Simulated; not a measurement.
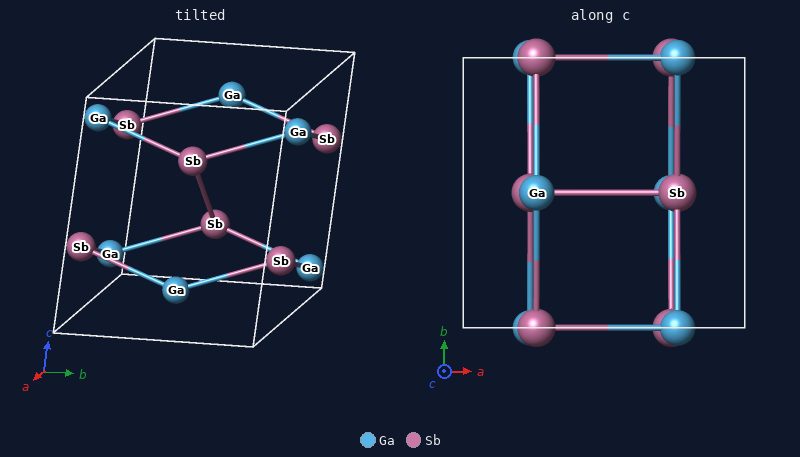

We look at a ball-and-stick model of the crystal slightly off an axis and along the c axis. One conventional unit cell is framed, with atoms on its boundary repeated. Cell: a = 6.47 Å, b = 5.40 Å, c = 6.38 Å, α = 90.00°, β = 119.49°, γ = 90.00°.

The cell started as a structure type filled with these elements by a generator (whether the compound takes this form wasn't checked). Earlier steps of the study may have refined or changed the cell and positions. It went into a calculation with the program.

What is this?

The solid is GaSb. The lattice is base-centred monoclinic and the space group C2/m (No. 12). With Z = 4, the cell contains 4 Ga, 4 Sb. Each Ga has four Sb and one Ga in a distorted trigonal bipyramidal arrangement (about 2.9 Å to Sb, 2.7 Å to Ga). Sb bonds to four Ga and one Sb (about 2.9 Å to Ga, 3.1 Å to Sb). The bonds build a three-dimensional framework.

The numbers come from DFT PBE, scalar-relativistic, plane waves, PAW, using a 420 eV plane-wave basis, k-points about 0.14 Å⁻¹ apart, Gaussian smearing of 0.1 eV, no spin polarisation.

Does it come out as a metal, or with a gap?

A metal: bands cross the Fermi level.

How are the electrons shared out in a Bader analysis?

Ga +0.18 e; Sb -0.18 e.

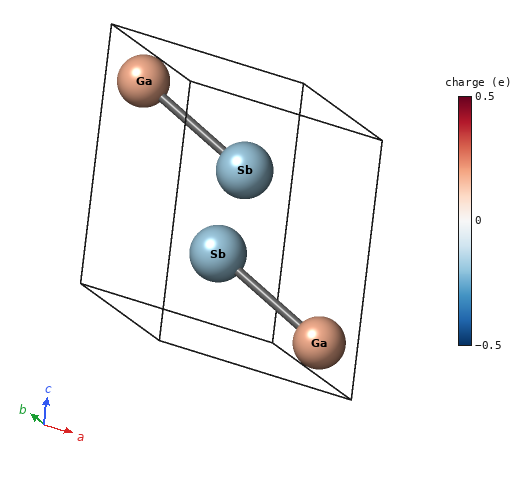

The atoms coloured by those charges. The run's cell of 4 atoms is drawn in a reduced setting, so axes and origin can differ from the first picture.

Does this geometry sit at a stationary point of the energy?

Yes. The largest force is 0.01 eV/Å. The pressure is 0.0 GPa, close to zero.

Run time: the PBE single point behind this (4 atoms in its input) took 3.5 min of wall time on one thread of Arm Neoverse V1, with a peak memory of 1.5 GiB. Command: `dft run input.yaml --threads 1 --pin off --max-ram 2560MiB --backend cpu --events-out ev --progress --plain --runs-dir out`. The host was shared, and the program was a development build.
